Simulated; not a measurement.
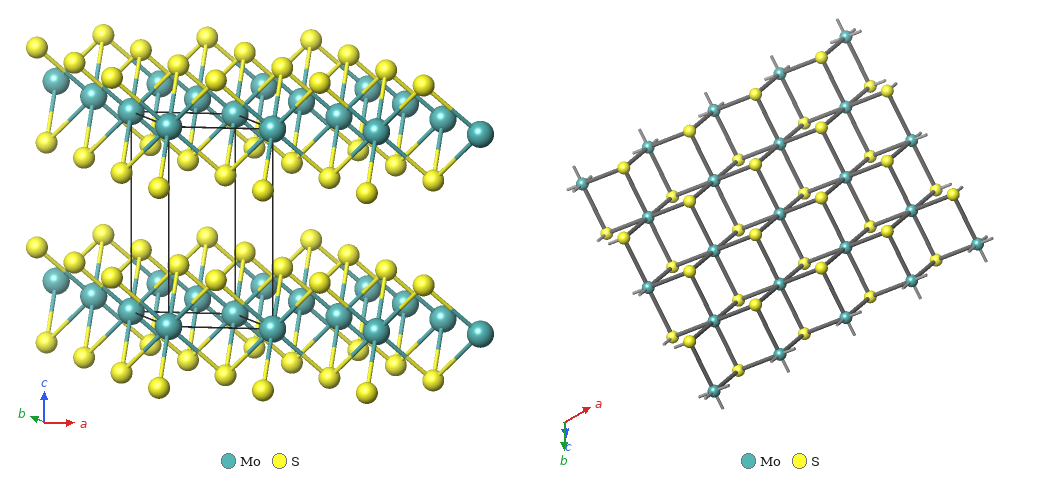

Left: the structure. Right: its underlying net. Nodes are coloured by element. One layer is drawn. Short stubs are edges that leave the cut-out.

The compound is MoS₂ (space group P-3m1, No. 164), taken as the end point of a relaxation with the program, DFT, PBEsol, plane waves, PAW.

Bonds are taken as Mo–S below 2.7 Å; no other contact counts. Atoms with one bond or none are removed and atoms with two bonds are replaced by edges, until no such atom is left.

The result is a binodal (3,6)-connected, two-periodic (layers) net: S is a 3-connected node; Mo is a 6-connected node, in the ratio 2:1. It is the kgd net, known from the layers of CdI2 (1T type). The layers lie parallel to (001).

```json
{"node": "S", "links": "3", "point symbol": "4³", "coordination sequence": "3 12 9 24"}
{"node": "Mo", "links": "6", "point symbol": "4⁶·6⁶·8³", "coordination sequence": "6 6 18 12"}
```

Timing: the PBEsol relaxation behind this (3 atoms in its input) took 9 s (wall time) on 2 threads of AMD EPYC 7R13 (Zen 3), with a peak memory of 0.4 GiB. The host was shared, and the program was a development build.
